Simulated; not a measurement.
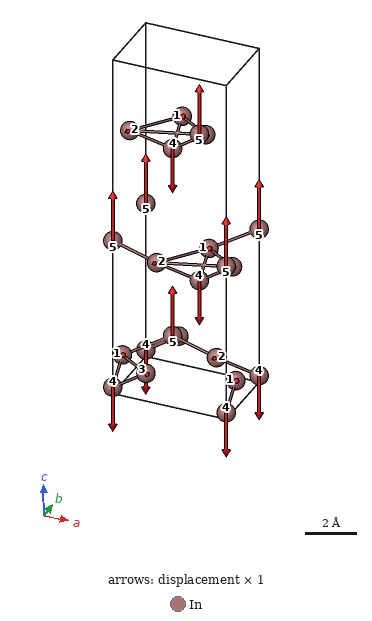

A relaxation of solid In (built on the random type) (coarse preliminary run). The starting structure is drawn; red arrows show the displacements (the part carried along by the change of the cell is left out), at their true length.

The picture is a ball-and-stick view of the conventional cell (3 times the calculation's cell), seen slightly off an axis. Lengths and directions refer to the drawn axes.

Case: random cell with space group R3 (No. 146).

The calculation used an electronic-structure code, DFT PBE, scalar-relativistic, plane waves, PAW.

Input file:
```yaml
crystal:
  lattice:
    - [3.0503417368, 1.7611156228, 4.5607617486]
    - [-3.0503417368, 1.7611156228, 4.5607617486]
    - [0.0, -3.5222312457, 4.5607617486]
  atoms:
    - { symbol: In, position: [0.0833333333, 0.37551, 0.7911566667] }
    - { symbol: In, position: [0.7911566667, 0.0833333333, 0.37551] }
    - { symbol: In, position: [0.37551, 0.7911566667, 0.0833333333] }
    - { symbol: In, position: [0.0194333333, 0.0194333333, 0.0194333333] }
    - { symbol: In, position: [0.4583333333, 0.4583333333, 0.4583333333] }
basis:
  ecutwfc: 420
kpoints:
  mp_grid: { grid: [6, 6, 6] }
hamiltonian:
  xc: pbe
scf:
  occupations: { method: gaussian, width: 0.1 }
  lower_state_search: "off"
output:
  forces: true
  stress: true
  eigenvalues: true
relax:
  adjacent_minimum: "off"
  f_tol: 0.04
  max_steps: 70
  cell: { stress_tol: 0.4 }
```

### What happened in the run?

The atom that moves furthest relative to the cell is In5 (2.07 Å along +c). The volume changes by +2.2 %, with a = b 6.101 → 5.626 Å (−7.8 %), c 13.682 → 16.435 Å (+20.1 %). Near-neighbour distances that change, for instance: In4–In5 4.703 → 3.253 Å, In1–In4 1.985 → 3.380 Å, In1–In5 4.543 → 3.274 Å, In1–In5 (another image) 2.244 → 3.380 Å. New near contacts form: In1–In4 (4.28 → 3.27 Å), In1–In5 (4.54 → 3.27 Å), In2–In4 (4.28 → 3.27 Å), In2–In5 (4.54 → 3.27 Å). Bond angles that change, for instance: In1–In5–In2 113.8° → 56.7°, In1–In4–In2 102.1° → 56.7°, In2–In1–In5 151.9° → 119.1°. The space group (tolerance 0.01 Å) goes from R3 (No. 146) to R32 (No. 155). Over 18 accepted moves (21 points after the start) the energy falls by 4552 meV per atom. Largest force component: 27 eV/Å at the start, 0.009 eV/Å at the end. Pressure: 65.20 GPa at the start and 0.13 GPa at the end. The line search rejected the trial step at point 15 of the run, counted from 0. The SCF was repeated twice at an unchanged geometry on a basis and grid sized afresh for the cell, which shifted the energy by 4.2 meV per atom at most.

Time and hardware: the PBE cell relaxation behind this (5 atoms in its input) took 1.9 min of wall time on 4 threads (processor not recorded). The program was a development build.
